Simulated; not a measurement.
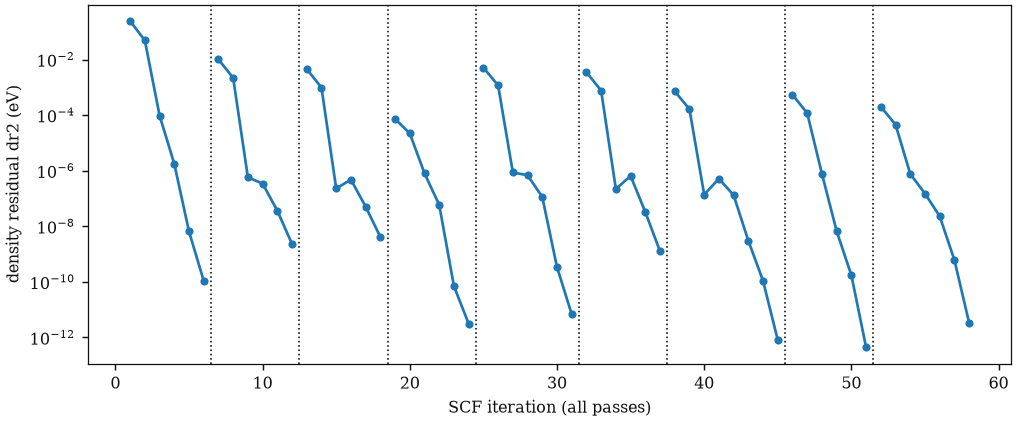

The plot shows the SCF iterations of a calculation: density residual dr2. Each stretch between dotted lines is the SCF of one geometry step of a relaxation. The starting density is a sum of atomic densities corrected by a trained network. Passes 5, 7 and 9 re-solve the same geometry on a plane-wave basis chosen afresh for the new cell.

BP (2 atoms in the cell), run with an electronic-structure code.

```
crystal:
  lattice:
    - [0.0, 2.2322827293, 2.2322827293]
    - [2.2322827293, 0.0, 2.2322827293]
    - [2.2322827293, 2.2322827293, 0.0]
  atoms:
    - { symbol: B, position: [0.0, 0.0, 0.0] }
    - { symbol: P, position: [0.5, 0.5, 0.5] }
kpoints:
  mp_grid: { grid: [16, 16, 16] }
scf:
  occupations: { method: fermi_dirac, width: 0.05 }
  max_iter: 75
hamiltonian:
  xc: pbe
  pseudopotentials: { kind: paw }
output:
  forces: true
  stress: true
relax:
  f_tol: 0.005
  max_steps: 80
  cell: {}
basis:
  ecutwfc: "120 eV"
```

Command:
```bash
dft run input.yaml --threads 1 --pin off --max-ram 2048MiB --backend cpu --events-out ev --progress --plain --runs-dir out
```

### Was self-consistency reached?

It converged, after 58 iterations in all. There are 9 passes, of 6, 6, 6, 6, 7, 6, 8, 6 and 7 iterations. In pass 7 (steps counted along the axis), the residual comes down, with one marked jump up, by a factor of about 4, at step 41. The relaxation met its thresholds.

### Is anything amiss with this input?

The input holds a fault (a cutoff far too low). The SCF closed all the same, which doesn't make the results meaningful for the real system.

Time and hardware: the run behind this (2 atoms in its input) took 7.5 s of wall time on one thread (processor not recorded). The program was a development build.
